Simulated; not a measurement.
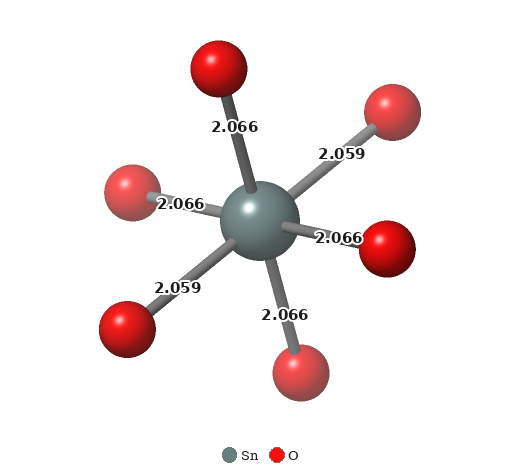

The surroundings of site Sn1 (at 0.000, 0.000, 0.000) in SnO2 (P4_2/mnm, No. 136), with bond lengths in Å.

The cell is taken from the geometry relaxed with DFT, r2SCAN, plane waves, PAW; the starting structure was generated, so it need not be a known form of this composition.

```
Sn O
1.0
     4.76058    0.00000    0.00000
     0.00000    4.76058    0.00000
     0.00000    0.00000    3.20008
Sn O
2 4
Direct
  0.00000 0.00000 0.00000
  0.50000 0.50000 0.50000
  0.30588 0.30588 0.00000
  0.19412 0.80588 0.50000
  0.80588 0.19412 0.50000
  0.69412 0.69412 0.00000
```

Bond valence s = exp((R0 − d)/b), R0 fitted to published crystal structures with b = 0.37 Å; R0 in Å: Sn4+–O 1.887.

### Calculate the bond-valence sum of Sn1 from the bonds drawn.

2 × 0.628 + 4 × 0.616 = 3.72 v.u., against a formal valence of 4: underbonded (bonds long for this ion) by 0.28.

### And over the whole structure?

```tsv
site	x, y, z	formal valence	bond-valence sum	difference
Sn1	0.000, 0.000, 0.000	+4	3.80	-0.20
O1	0.306, 0.306, 0.000	−2	1.90	-0.10
```

These sums include all anions within 5 Å. The global instability index (root mean square of the differences over all atoms) is 0.14 v.u.: moderate strain, common in real structures.

Run time: the r2SCAN relaxation behind this (6 atoms in its input) needed 18 s of wall time on 4 threads of Arm Neoverse V1, with a peak memory of 0.59 GiB. Launch command: `dft run input.yaml --threads 4 --pin off --max-ram 7372MiB --backend cpu --events-out ev --progress --plain --runs-dir out`. The host was shared with other jobs. The program was a development build.
